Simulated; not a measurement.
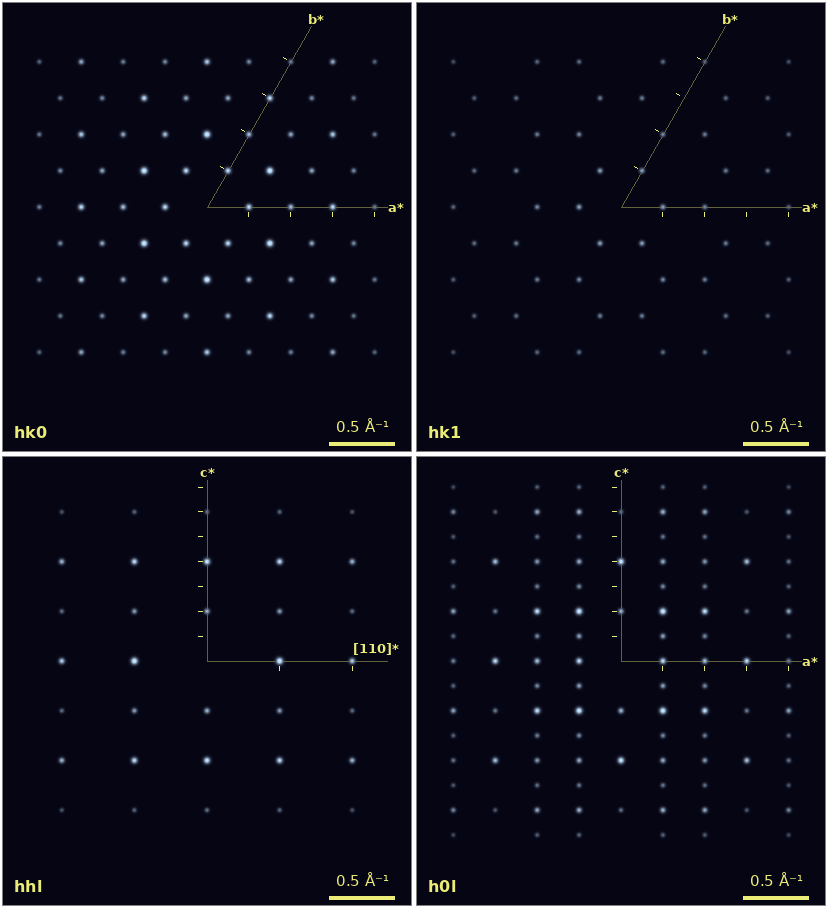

Simulated precession-type sections (X-rays; kinematic intensities, B = 0.5 Å²). The ticks mark integer indices of the conventional cell.

> What cell do the layers give?

a* = 0.327, b* = 0.327, c* = 0.194 Å⁻¹, γ* = 60°; the cell is hexagonal with a = 3.53 Å, c = 5.16 Å (hexagonal axes).

> Which reflection conditions do the layers show?

Reflections are present only under these conditions. hkl: no condition; hk0: no condition; h0l: no condition; hhl: l = 2n; 00l: l = 2n. The lattice is primitive (P). Further gaps, such as 0 3 1, 3 0 1, 3 0 3, come from atoms on special positions, not from the group's general conditions.

> Which space groups fit?

The intensities have Laue symmetry 6/mmm (the hk0 layer shows 6mm, hk1 shows 6mm). With these conditions the candidates are P6_3mc (No. 186), P-62c (No. 190), P6_3/mmc (No. 194). Diffraction geometry alone does not choose among them; the structure has P6_3/mmc. The compound is CuS. Structure: the end point of a relaxation at fixed volume with DFT PBEsol, scalar-relativistic, plane waves, PAW; the starting structure was generated, so it need not be a known form of this composition.

Time and hardware: the PBEsol fixed-volume relaxation behind this (4 atoms in its input) took 13 s (wall time) on 4 threads (processor not recorded). The command was `dft run input.yaml --threads 4 --pin off --max-ram 4096MiB --backend cpu --events-out ev --progress --plain --runs-dir out`. The program was a development build.
